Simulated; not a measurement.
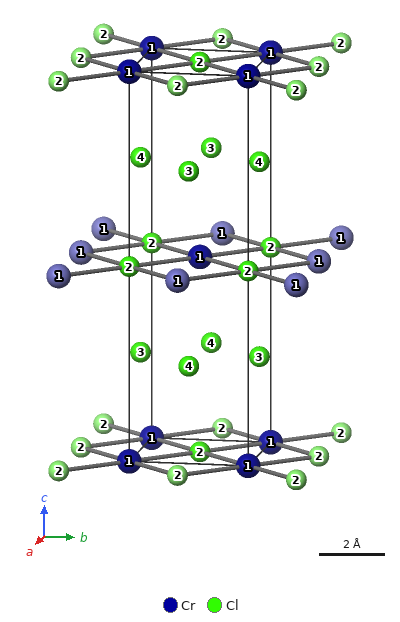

The input geometry (ball-and-stick view of the cell 2 times as large as that of the calculation, set on its symmetry axes, seen slightly off an axis; neighbours outside the cell are drawn fainter; atoms are numbered from 1 in the order of the input).

CrCl3: geometry relaxation (part 1 of 2)

CrCl3 (I4/mmm, 4 atoms in the cell), computed with DFT PBE, scalar-relativistic, plane waves, PAW, spin-polarised.

The structure was built on a prototype by a generator; it need not be a known phase. It belongs to a series of runs on one base structure; here: TiAl3 (D0_22) type (I4/mmm, No. 139). Figures and captions count atoms from 1; the log counts them from 0 in places.

## The program's output
```
basis.fft_grid_basis auto: the FFT boxes are laid along the combinations [[1, -1, 0], [0, 1, 0], [1, 0, 1]] of the cell's own vectors, 5.327, 6.738 and 3.767 Å long. The dense box has 36×48×27 points. Along the cell's own vectors, as sized, it would have 48×48×48, 2.37 times as many. Of the 16 symmetry operations that the crystal satisfies within crystal.symmetry.tolerance (time reversal apart; of a slab, those that keep its plane) the dense box along the cell's own vectors carries 16, and the one as laid loses 14 of those. basis.fft_grid_basis: typed keeps the cell's own vectors: state it where this run's energies or levels are differenced outside the engine with another run's, or held beside a run that keeps those vectors. Those combinations have planes normal to reciprocal vector 3, as the cell's own vectors have. Each planar average written beside output.write_density, output.write_potential has a row for each plane of the box: 27. The volumetric files lie along those combinations, not along the cell's own vectors: a cube or XSF file states them, and fields.json those of NumPy files.
Engine: dft, aarch64-unknown-linux-gnu
Pseudopotentials: kind: paw
Pseudopotential: Cr, paw, valence charge 14, recommended cutoff 420 eV (normal), Cr.paw
Pseudopotential: Cl, paw, valence charge 7, recommended cutoff 420 eV (normal), Cl.paw
Functional definition: PBE
  parameter kappa = 0.804
  parameter beta = 0.06672455060314922
  exchange = pbe_x(kappa = kappa, mu = beta*pi^2/3)
  correlation = pbe_c(beta = beta)
Crystal: 4 atoms, lattice volume = 87.822 Å³
Basis set: ecut = 420 eV, 1697 PW (Γ), FFT grids on a1−a2, a2, a1+a3, exchange–correlation on 72×96×54 points (8 copies of the dense FFT grid, shifted against one another)
Bands: 24, of which v1, the nominal top of the filled ones, is band 18 counted from 1 (17 counted from 0)
Symmetry: 16 space group operations
Space group: I4/mmm (ITA 139), of the structure as read, at distance tolerance 4.4e-5 Å
Magnetic group: BNS 139.531 (UNI 1191), of the structure as read, at distance tolerance 4.4e-5 Å
k-points: 480 of 5832
Non-local potential: Cr, projectors of the file, l = 0: 3, l = 1: 2, l = 2: 3, l = 3: 1
Non-local potential: Cl, projectors of the file, l = 0: 2, l = 1: 2, l = 2: 2
PAW form: soft (Blöchl's): semilocal exchange-correlation on the pseudo side does not see the compensation charge
PAW one-centre angular grid: Cr, 590 points (default); XC on 64 Gauss nodes
PAW one-centre angular grid: Cl, 110 points (default); XC on 64 Gauss nodes
Starting moments: Σ|m| = 4.39 μB on 1 of 4 sites
Initial wavefunctions: pseudopotential atomic-orbital guess
Functional: x = pbe(κ = 0.804, μ = 0.2195149727645171), c = pbe(β = 0.06672455060314922)
SCF iter   1: F=—  HF=-6620.889361 eV  |F-HF|=—  |Δ(HF+E_count)|=         —  Δρ=1.01e-1 (↑1.01e-1 ↓5.86e-2)  dr2=4.21e1  dr2_m=5.08e-1  M=4.546 μB ∫|m|=4.548 μB  β_m=0.30  ethr=3.10e-3  ⟨swp⟩=5.2  Hψ=94126  notcnv=0
Mixer restart at iter 1: flushing history
preconditioner: auto → Kerker (q_TF=auto, 2.340 Å⁻¹)  [metal: Δε(μ)=0.002 eV  Ē_g=8.163 eV  σ=0.100 eV  W_gap=0.01  n_scr=20 (ndim 8)  ℏωp=20.6 eV  f_vac=0.000  D(μ)=4.25/eV (n_scr^D=32)]
spin=Collinear: Kerker preconditioning applied to the charge; magnetization (m = ρ↑ − ρ↓) channel mixes plain (no charge-response kernel on spin).
SCF iter   2: F=—  HF=-6617.113547 eV  |F-HF|=—  |Δ(HF+E_count)|=    3.78e0  Δρ=4.22e-2 (↑4.22e-2 ↓1.65e-2)  dr2=7.62e0  dr2_m=3.32e-1  M=4.905 μB ∫|m|=4.905 μB  β_m=0.37  ethr=3.10e-3  ⟨swp⟩=3.0  Hψ=57569  notcnv=0  defer=475
SCF iter   3: F=—  HF=-6616.166750 eV  |F-HF|=—  |Δ(HF+E_count)|=   9.47e-1  Δρ=1.37e-2 (↑1.37e-2 ↓1.05e-2)  dr2=1.90e0  dr2_m=3.15e-2  M=4.902 μB ∫|m|=4.905 μB  β_m=0.50  ethr=3.10e-3  ⟨swp⟩=2.4  Hψ=38810  notcnv=0  defer=1056
SCF iter   4: F=—  HF=-6615.865314 eV  |F-HF|=—  |Δ(HF+E_count)|=   3.01e-1  Δρ=1.72e-2 (↑1.72e-2 ↓6.01e-3)  dr2=2.96e-1  dr2_m=6.18e-2  M=4.627 μB ∫|m|=4.675 μB  β_m=0.75  ethr=3.10e-3  ⟨swp⟩=2.2  Hψ=37127  notcnv=0  defer=993
SCF iter   5: F=—  HF=-6616.076266 eV  |F-HF|=—  |Δ(HF+E_count)|=         —  Δρ=1.06e-2 (↑1.06e-2 ↓4.27e-3)  dr2=1.24e-1  dr2_m=3.70e-2  M=4.619 μB ∫|m|=4.673 μB  β_m=0.75  ethr=8.46e-4  ⟨swp⟩=2.8  Hψ=51627  notcnv=0  defer=1043
Mixer restart at iter 5: flushing history
SCF iter   6: F=—  HF=-6616.058996 eV  |F-HF|=—  |Δ(HF+E_count)|=   1.73e-2  Δρ=8.30e-3 (↑8.30e-3 ↓2.09e-3)  dr2=6.53e-2  dr2_m=1.13e-2  M=4.519 μB ∫|m|=4.578 μB  β_m=0.60  ethr=3.55e-4  ⟨swp⟩=2.0  Hψ=45623  notcnv=0  defer=1043
SCF iter   7: F=—  HF=-6616.056502 eV  |F-HF|=—  |Δ(HF+E_count)|=   2.49e-3  Δρ=1.10e-3 (↑1.00e-3 ↓1.10e-3)  dr2=7.32e-3  dr2_m=1.52e-4  M=4.555 μB ∫|m|=4.615 μB  β_m=0.80  ethr=1.87e-4  ⟨swp⟩=2.0  Hψ=43254  notcnv=0  defer=1060
SCF iter   8: F=—  HF=-6616.057397 eV  |F-HF|=—  |Δ(HF+E_count)|=   8.95e-4  Δρ=1.07e-3 (↑1.07e-3 ↓4.10e-4)  dr2=1.82e-3  dr2_m=1.59e-4  M=4.540 μB ∫|m|=4.603 μB  β_m=0.90  ethr=2.09e-5  ⟨swp⟩=1.1  Hψ=24637  notcnv=0  defer=1068
SCF iter   9: F=—  HF=-6616.057556 eV  |F-HF|=—  |Δ(HF+E_count)|=   1.59e-4  Δρ=4.19e-4 (↑4.19e-4 ↓1.06e-4)  dr2=3.44e-4  dr2_m=3.43e-5  M=4.544 μB ∫|m|=4.607 μB  β_m=0.95  ethr=5.20e-6  ⟨swp⟩=2.4  Hψ=40435  notcnv=0  defer=1058
SCF iter  10: F=—  HF=-6616.057568 eV  |F-HF|=—  |Δ(HF+E_count)|=   1.18e-5  Δρ=1.51e-4 (↑1.51e-4 ↓4.14e-5)  dr2=6.25e-5  dr2_m=3.49e-6  M=4.542 μB ∫|m|=4.605 μB  β_m=0.94  ethr=9.82e-7  ⟨swp⟩=1.0  Hψ=23110  notcnv=0  defer=1054
SCF iter  11: F=—  HF=-6616.057569 eV  |F-HF|=—  |Δ(HF+E_count)|=   1.43e-6  Δρ=3.11e-5 (↑3.11e-5 ↓1.11e-5)  dr2=1.46e-6  dr2_m=1.81e-7  M=4.540 μB ∫|m|=4.603 μB  β_m=0.97  ethr=1.78e-7  ⟨swp⟩=1.2  Hψ=23622  notcnv=0  defer=1054
SCF iter  12: F=—  HF=-6616.057569 eV  |F-HF|=—  |Δ(HF+E_count)|=   2.96e-7  Δρ=5.60e-6 (↑5.60e-6 ↓3.46e-6)  dr2=7.60e-8  dr2_m=4.06e-9  M=4.540 μB ∫|m|=4.603 μB  β_m=0.99  ethr=4.16e-9  ⟨swp⟩=1.6  Hψ=25913  notcnv=0  defer=1054
iter 13 did not close the SCF: its close was put off until two iterations running show no level that it waits for move by more than its bar (scf_convergence_deferred on its scf_iter line)
SCF iter  13: F=-6616.057569 eV  HF=-6616.057569 eV  |F-HF|=4.98e-9  |Δ(HF+E_count)|=   4.74e-8  Δρ=2.25e-6 (↑2.25e-6 ↓1.02e-6)  dr2=1.31e-8  dr2_m=7.25e-10  M=4.540 μB ∫|m|=4.603 μB  β_m=0.99  ethr=2.17e-10  ⟨swp⟩=8.3  Hψ=147105  notcnv=0
iter 14 did not close the SCF: its close was put off until two iterations running show no level that it waits for move by more than its bar (scf_convergence_deferred on its scf_iter line)
SCF iter  14: F=-6616.057569 eV  HF=-6616.057569 eV  |F-HF|=1.95e-10  |Δ(HF+E_count)|=   2.64e-9  Δρ=4.34e-7 (↑4.34e-7 ↓3.00e-7)  dr2=7.74e-10  dr2_m=1.68e-11  M=4.540 μB ∫|m|=4.603 μB  β_m=1.00  ethr=3.73e-11  ⟨swp⟩=4.4  Hψ=106332  notcnv=0
SCF iter  15: F=-6616.057569 eV  HF=-6616.057569 eV  |F-HF|=2.91e-11  |Δ(HF+E_count)|=  4.91e-10  Δρ=1.05e-7 (↑1.05e-7 ↓9.58e-8)  dr2=5.92e-11  dr2_m=3.92e-13  M=4.540 μB ∫|m|=4.603 μB  ethr=2.21e-12  ⟨swp⟩=4.0  Hψ=102306  notcnv=0
SCF 1 converged in 15 iterations: F = -6616.057569 eV  dr2 = 5.92e-11
  greatest PAW one-centre occupation: 1.000 electrons in one spin orbital (limit 2), on the Cr atom at site 0 (counted from 0), in its partial waves of l = 1
relax step   1: F+E_penalty+E_count = -6616.05756929 eV  Δ(F+E_penalty+E_count) = +0.000e0 eV  max|allowed force component| = 6.072e-18 eV/Å  Δτ_max = 0.0000 Å  P = +0.164 GPa  Ω = 87.822 Å³  (15 SCF iters, dr2 threshold 1.00e-7 eV, accepted)
Crystal: 4 atoms, lattice volume = 88.354 Å³
Basis set: ecut = 420 eV, 1721 PW (Γ), FFT grids on a1−a2, a2, a1+a3, exchange–correlation on 72×96×54 points (8 copies of the dense FFT grid, shifted against one another)
Initial density: handed on by an earlier stage of this run
Starting moments: Σ|m| = 4.39 μB on 1 of 4 sites; this step starts from the density that it was given
Initial wavefunctions: those handed on with the density
iter 1 solved again at ethr=1.33e-6 eV; its pass at ethr=3.10e-3 eV (dr2=4.64e-4 eV) is discarded
SCF iter   1: F=—  HF=-6616.057812 eV  |F-HF|=—  |Δ(HF+E_count)|=         —  Δρ=2.56e-4 (↑2.35e-4 ↓2.56e-4)  dr2=4.56e-4  dr2_m=1.41e-5  M=4.539 μB ∫|m|=4.603 μB  β_m=0.65  ethr=1.33e-6  ⟨swp⟩=2.7  Hψ=113076  notcnv=0
preconditioner: auto → Kerker (q_TF=auto, 2.175 Å⁻¹)  [metal: Δε(μ)=0.004 eV  Ē_g=9.387 eV  σ=0.100 eV  W_gap=0.02  n_scr=12 (ndim 8)  ℏωp=20.5 eV  f_vac=0.000  D(μ)=2.10/eV (n_scr^D=12)]
spin=Collinear: Kerker preconditioning applied to the charge; magnetization (m = ρ↑ − ρ↓) channel mixes plain (no charge-response kernel on spin).
SCF iter   2: F=—  HF=-6616.057814 eV  |F-HF|=—  |Δ(HF+E_count)|=   2.11e-6  Δρ=2.19e-4 (↑2.19e-4 ↓1.32e-4)  dr2=1.19e-4  dr2_m=1.58e-5  M=4.540 μB ∫|m|=4.604 μB  β_m=0.50  ethr=1.30e-6  ⟨swp⟩=1.9  Hψ=29126  notcnv=0
SCF iter   3: F=—  HF=-6616.057788 eV  |F-HF|=—  |Δ(HF+E_count)|=   2.60e-5  Δρ=8.32e-5 (↑8.32e-5 ↓7.62e-5)  dr2=6.14e-5  dr2_m=2.75e-6  M=4.540 μB ∫|m|=4.604 μB  β_m=0.67  ethr=3.40e-7  ⟨swp⟩=1.7  Hψ=30512  notcnv=0
SCF iter   4: F=—  HF=-6616.057771 eV  |F-HF|=—  |Δ(HF+E_count)|=   1.69e-5  Δρ=9.01e-5 (↑9.01e-5 ↓3.89e-5)  dr2=1.09e-5  dr2_m=1.36e-6  M=4.542 μB ∫|m|=4.606 μB  β_m=0.83  ethr=1.75e-7  ⟨swp⟩=1.5  Hψ=24698  notcnv=0
SCF iter   5: F=—  HF=-6616.057786 eV  |F-HF|=—  |Δ(HF+E_count)|=   1.46e-5  Δρ=1.93e-5 (↑1.93e-5 ↓7.91e-6)  dr2=7.15e-7  dr2_m=5.99e-8  M=4.543 μB ∫|m|=4.606 μB  β_m=0.92  ethr=3.13e-8  ⟨swp⟩=2.0  Hψ=39042  notcnv=0
SCF iter   6: F=—  HF=-6616.057786 eV  |F-HF|=—  |Δ(HF+E_count)|=   4.39e-7  Δρ=4.72e-6 (↑4.72e-6 ↓2.50e-6)  dr2=5.93e-8  dr2_m=2.48e-9  M=4.543 μB ∫|m|=4.606 μB  β_m=0.96  ethr=2.04e-9  ⟨swp⟩=2.5  Hψ=32461  notcnv=0
SCF iter   7: F=—  HF=-6616.057786 eV  |F-HF|=—  |Δ(HF+E_count)|=   2.78e-8  Δρ=8.82e-6 (↑8.82e-6 ↓2.22e-6)  dr2=1.83e-7  dr2_m=1.41e-8  M=4.542 μB ∫|m|=4.606 μB  β_m=0.98  ethr=1.69e-10  ⟨swp⟩=2.6  Hψ=38890  notcnv=0
SCF iter   8: F=-6616.057786 eV  HF=-6616.057786 eV  |F-HF|=3.61e-8  |Δ(HF+E_count)|=   9.54e-9  Δρ=4.19e-6 (↑4.19e-6 ↓9.88e-7)  dr2=3.87e-8  dr2_m=2.95e-9  M=4.542 μB ∫|m|=4.606 μB  ethr=1.69e-10  ⟨swp⟩=5.1  Hψ=106954  notcnv=0
SCF 2 converged in 8 iterations: F = -6616.057786 eV  dr2 = 3.87e-8
relax step   2: F+E_penalty+E_count = -6616.05778626 eV  Δ(F+E_penalty+E_count) = -2.170e-4 eV  max|allowed force component| = 4.337e-18 eV/Å  Δτ_max = 0.0000 Å  P = -0.008 GPa  Ω = 88.354 Å³  energy of the carried Pulay correction = -5.151e-5 eV  (8 SCF iters, dr2 threshold 7.48e-8 eV, accepted)
Initial wavefunctions: pseudopotential atomic-orbital guess (no wavefunctions were taken with the density)
iter 1 solved again at ethr=1.04e-7 eV; its pass at ethr=3.10e-3 eV (dr2=3.65e-5 eV) is discarded
SCF iter   1: F=—  HF=-6616.057747 eV  |F-HF|=—  |Δ(HF+E_count)|=         —  Δρ=4.63e-5 (↑4.63e-5 ↓1.72e-5)  dr2=1.12e-7  dr2_m=1.82e-7  M=4.542 μB ∫|m|=4.606 μB  β_m=0.65  ethr=1.04e-7  ⟨swp⟩=3.0  Hψ=157299  notcnv=0
preconditioner: auto → Kerker (q_TF=auto, 2.175 Å⁻¹)  [metal: Δε(μ)=0.005 eV  Ē_g=9.384 eV  σ=0.100 eV  W_gap=0.03  n_scr=12 (ndim 8)  ℏωp=20.5 eV  f_vac=0.000  D(μ)=2.08/eV (n_scr^D=12)]
spin=Collinear: Kerker preconditioning applied to the charge; magnetization (m = ρ↑ − ρ↓) channel mixes plain (no charge-response kernel on spin).
SCF iter   2: F=—  HF=-6616.057827 eV  |F-HF|=—  |Δ(HF+E_count)|=   7.95e-5  Δρ=1.64e-5 (↑1.64e-5 ↓6.25e-6)  dr2=1.26e-8  dr2_m=2.26e-8  M=4.542 μB ∫|m|=4.606 μB  β_m=0.64  ethr=3.20e-10  ⟨swp⟩=2.0  Hψ=36025  notcnv=0
SCF iter   3: F=—  HF=-6616.057838 eV  |F-HF|=—  |Δ(HF+E_count)|=   1.12e-5  Δρ=1.06e-6 (↑1.06e-6 ↓6.59e-7)  dr2=4.80e-10  dr2_m=1.35e-10  M=4.543 μB ∫|m|=4.606 μB  β_m=0.65  ethr=3.59e-11  ⟨swp⟩=2.0  Hψ=38010  notcnv=0
SCF iter   4: F=—  HF=-6616.057839 eV  |F-HF|=—  |Δ(HF+E_count)|=   6.44e-7  Δρ=7.69e-7 (↑7.69e-7 ↓2.66e-7)  dr2=7.67e-10  dr2_m=1.16e-10  M=4.543 μB ∫|m|=4.606 μB  β_m=0.65  ethr=1.37e-12  ⟨swp⟩=2.0  Hψ=39912  notcnv=0
SCF iter   5: F=—  HF=-6616.057839 eV  |F-HF|=—  |Δ(HF+E_count)|=   1.11e-9  Δρ=3.73e-7 (↑3.73e-7 ↓1.80e-7)  dr2=5.95e-10  dr2_m=1.24e-11  M=4.543 μB ∫|m|=4.606 μB  β_m=0.83  ethr=1.37e-12  ⟨swp⟩=2.0  Hψ=38901  notcnv=0
SCF iter   6: F=—  HF=-6616.057839 eV  |F-HF|=—  |Δ(HF+E_count)|=   2.02e-9  Δρ=5.88e-8 (↑5.80e-8 ↓5.88e-8)  dr2=3.04e-11  dr2_m=5.68e-13  M=4.543 μB ∫|m|=4.606 μB  β_m=0.88  ethr=1.37e-12  ⟨swp⟩=2.0  Hψ=27794  notcnv=0
SCF iter   7: F=-6616.057839 eV  HF=-6616.057839 eV  |F-HF|=1.64e-11  |Δ(HF+E_count)|=  5.00e-11  Δρ=9.89e-8 (↑9.89e-8 ↓2.57e-8)  dr2=2.30e-11  dr2_m=1.79e-12  M=4.543 μB ∫|m|=4.606 μB  ethr=1.00e-12  ⟨swp⟩=3.9  Hψ=90680  notcnv=0
SCF 3 converged in 7 iterations: F = -6616.057839 eV  dr2 = 2.30e-11
relax step   3: F+E_penalty+E_count = -6616.05783862 eV  Δ(F+E_penalty+E_count) = -5.235e-5 eV  max|allowed force component| = 9.975e-18 eV/Å  Δτ_max = 0.0000 Å  P = -0.008 GPa  Ω = 88.354 Å³  stress off target by 2.52e-2 GPa  SCF on the basis re-selected at this cell (its energy is not comparable with the rows above)  (7 SCF iters)
```

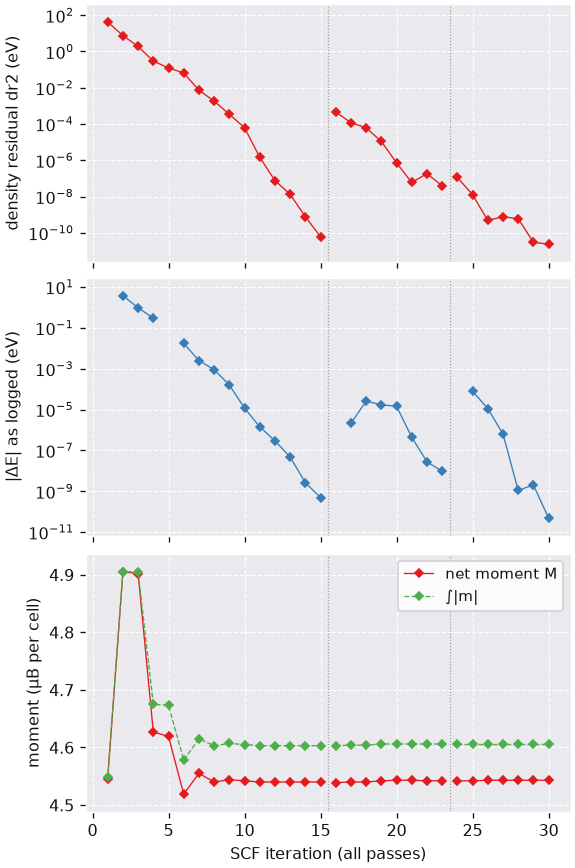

Convergence of the self-consistent field: density residual dr2, size of the energy change and magnetic moment against the SCF iteration. The dotted lines part the SCF passes of the relaxation: geometry steps, rejected trials and re-solves on a re-selected basis. The passes take 15, 8 and 7 iterations. The net moment starts and ends at 4.5 μB per cell.

Cost: the PBE cell relaxation behind this (4 atoms in its input) took 9.5 min of wall time on one thread of Arm Neoverse V1, with a peak memory of 1.5 GiB. Command: `dft run input.yaml --threads 1 --pin off --max-ram 2560MiB --backend cpu --events-out ev --progress --plain --runs-dir out`. The host was shared, and the program was a development build.
